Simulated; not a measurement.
## Energy of Fe along an even scaling of the cell

System: Fe (P6/mmm, 3 atoms in the cell).
Method: DFT, RPBE, plane waves (420 eV) with PAW, scalar-relativistic, no spin polarisation.

The 6 runs differ only in the geometry, by an even scaling of the cell at fixed fractional positions.

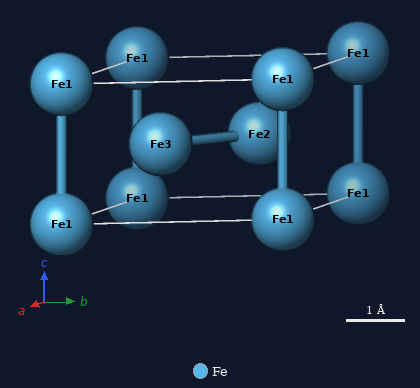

Figure 1. The structure of run 4 (ball-and-stick view of the cell of the calculation, seen slightly off an axis; atoms are numbered from 1 in the order of the input).

### Input of run 4
```yaml
crystal:
  lattice:
    - [3.9376644861, 0.0, 0.0]
    - [-1.9688322431, 3.4101174766, 0.0]
    - [0.0, 0.0, 2.4750977817]
  atoms:
    - { symbol: Fe, position: [0.0, 0.0, 0.0] }
    - { symbol: Fe, position: [0.3333333333, 0.6666666667, 0.5] }
    - { symbol: Fe, position: [0.6666666667, 0.3333333333, 0.5] }
hamiltonian:
  xc: rpbe
  pseudopotentials:
    kind: paw
    paw:
      Fe: "pseudopotentials/Fe.paw"
basis:
  ecutwfc: 420
  fft_grid_basis: typed
kpoints:
  mp_grid: { grid: [11, 11, 14], shift: [0, 0, 0] }
magnetization:
  spin_polarized: false
scf:
  occupations: { method: fermi_dirac, width: 0.1 }
  lower_state_search: "off"
output:
  stress: true
```

Lattice vectors (Å) and fractional positions of run 4:
```
   3.937664    0.000000    0.000000
  -1.968832    3.410117    0.000000
   0.000000    0.000000    2.475098
Fe  0.000000  0.000000  0.000000
Fe  0.333333  0.666667  0.500000
Fe  0.666667  0.333333  0.500000
```

Run 5 differs from it as follows:
```diff
-    - [3.9376644861, 0.0, 0.0]
-    - [-1.9688322431, 3.4101174766, 0.0]
-    - [0.0, 0.0, 2.4750977817]
+    - [3.9875136323, 0.0, 0.0]
+    - [-1.9937568161, 3.4532881035, 0.0]
+    - [0.0, 0.0, 2.5064314597]
```

### Results, with one run withheld

```csv
run,volume per atom (Å³),"free energy per atom, from the lowest run given (meV)",pressure (GPa)
1,9.800,63.30,25.79
2,10.226,14.54,11.42
3,10.652,0.00,−0.04
4,11.078,12.74,−9.19
5,11.505,?,?
6,11.931,99.07,−22.26
```

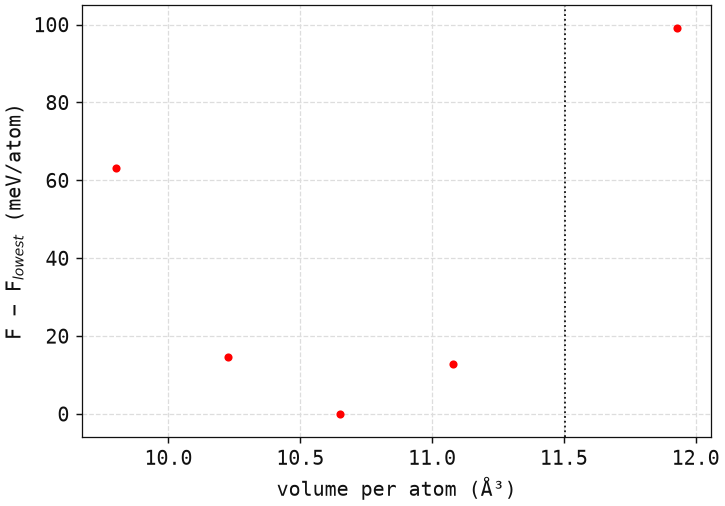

Figure 2. Free energy per atom of the runs given; the dotted line marks run 5.

Estimate the energy of run 5 from the others.

A cubic polynomial in V^(−2/3) (the Birch–Murnaghan form), fitted to the 5 runs given, misses them by at most 0.01 meV per atom. With x = V^(−2/3) − 0.20599 Å⁻², it reads F = 0.16643 − 533.13 x + 4.4623e+05 x² + 7.3781e+05 x³ (meV per atom). At run 5 it gives 47.29 meV per atom, and the run itself gives 47.25. The slope of the fit gives a pressure −dF/dV of −16.47 GPa there, and the run prints −16.47 GPa. The fit has its minimum at 10.650 Å³ per atom, where V d²F/dV² gives 255 GPa. Cell shape and fractional positions are held, so this is the stiffness under even scaling; the relaxed bulk modulus wasn't computed.

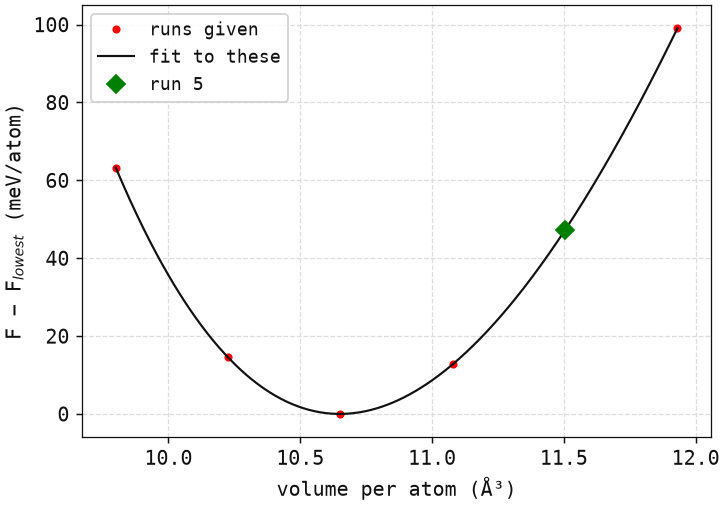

Figure 3. The fit and the withheld run.

### Output, shortened to warnings, some set-up lines, iterations and results (run 5)
```
Basis set: ecut = 420 eV, 681 PW (Γ)
Symmetry: 24 space group operations
k-points: 128 of 1694
Initial density: superposition of atomic densities (neutral atoms: chi_scale 0, normalization atom), corrected by the library's trained network
[...]
SCF iter   1: F=—  HF=-13454.779661 eV  |F-HF|=—  |Δ(HF+E_count)|=         —  Δρ=1.42e-2  dr2=5.08e-2  ethr=1.77e-3  ⟨swp⟩=5.3  Hψ=26622  notcnv=0  defer=100
SCF iter   2: F=—  HF=-13454.777837 eV  |F-HF|=—  |Δ(HF+E_count)|=   1.82e-3  Δρ=8.76e-3  dr2=3.04e-2  ethr=1.06e-4  ⟨swp⟩=1.1  Hψ=5403  notcnv=0  defer=109
SCF iter   3: F=—  HF=-13454.777535 eV  |F-HF|=—  |Δ(HF+E_count)|=   3.02e-4  Δρ=3.82e-3  dr2=5.97e-3  ethr=6.32e-5  ⟨swp⟩=1.0  Hψ=4228  notcnv=0  defer=109
SCF iter   4: F=—  HF=-13454.777436 eV  |F-HF|=—  |Δ(HF+E_count)|=   9.86e-5  Δρ=5.18e-4  dr2=4.29e-5  ethr=1.24e-5  ⟨swp⟩=1.0  Hψ=4228  notcnv=0  defer=109
SCF iter   5: F=—  HF=-13454.777420 eV  |F-HF|=—  |Δ(HF+E_count)|=   1.62e-5  Δρ=1.29e-4  dr2=1.45e-6  ethr=8.94e-8  ⟨swp⟩=2.4  Hψ=6439  notcnv=0  defer=109
SCF iter   6: F=—  HF=-13454.777421 eV  |F-HF|=—  |Δ(HF+E_count)|=   1.27e-6  Δρ=2.54e-5  dr2=1.20e-7  ethr=3.01e-9  ⟨swp⟩=2.5  Hψ=6271  notcnv=0  defer=109
SCF iter   7: F=-13454.777421 eV  HF=-13454.777421 eV  |F-HF|=1.02e-9  |Δ(HF+E_count)|=   2.47e-8  Δρ=4.61e-6  dr2=2.50e-9  ethr=2.08e-10  ⟨swp⟩=4.5  Hψ=14618  notcnv=0
SCF 1 converged in 7 iterations: F = -13454.777421 eV  dr2 = 2.50e-9
SCF converged after 7 iterations
Free energy (F): -13454.777421 eV
Harris-Foulkes:  -13454.777421 eV  (|F-HF|=1.02e-9)
Internal energy: -13454.574159 eV  (E = F + TS)
E sigma→0 (E₀):  -13454.675790 eV
Entropy (-TS):   -0.203263 eV (-67.754 meV/atom)
Fermi energy:    18.433705 eV
--- Per-component energies (eV) ---
  E_band       = -651.247781
  E_kinetic    = 1053.655921
  E_local      = -6254.306550  (includes V_loc(G=0)·N_el)
  E_nonlocal   = 643.113983
  E_hartree    = 2624.386631
  E_xc         = -354.445710
  E_vxc        = -455.868041  (∫ρ·V_xc dr)
  E_paw        = -4106.846452  (= ΣΔE_a)
  E_vpaw       = -886.615169  (= ΣTr[D̂ρ^β])
  E_aug_tail   = 0.002387  (compensation charges beyond the density's cutoff)
  E_ewald      = -7059.990012
  E_core_change = -0.144357  (= ΣΔE_core)
  E_smearing   = -0.203263  (= −TS)
  E_closure    = -0.000000  (closes the sum)
  Σ components = -13454.777421   (vs F -13454.777421, Δ=0.00e0)
--- Stress (GPa, compression-positive) ---
      -16.910176      -0.000000       0.000000
       -0.000000     -16.910176       0.000000
        0.000000       0.000000     -15.602791
  P = ⅓ Tr σ = -16.4744 GPa (-164.744 kbar)
```

Notes: The run has no spin polarisation, so a magnetic state may lie lower.

Time and hardware: 6 timed runs behind this (RPBE equation of state; inputs of 3 atoms) took 3 to 3.6 s of wall time each (median 3.4 s), on 2 threads of Arm Neoverse V2. The hosts were shared, so the times are rough. The program was a development build.
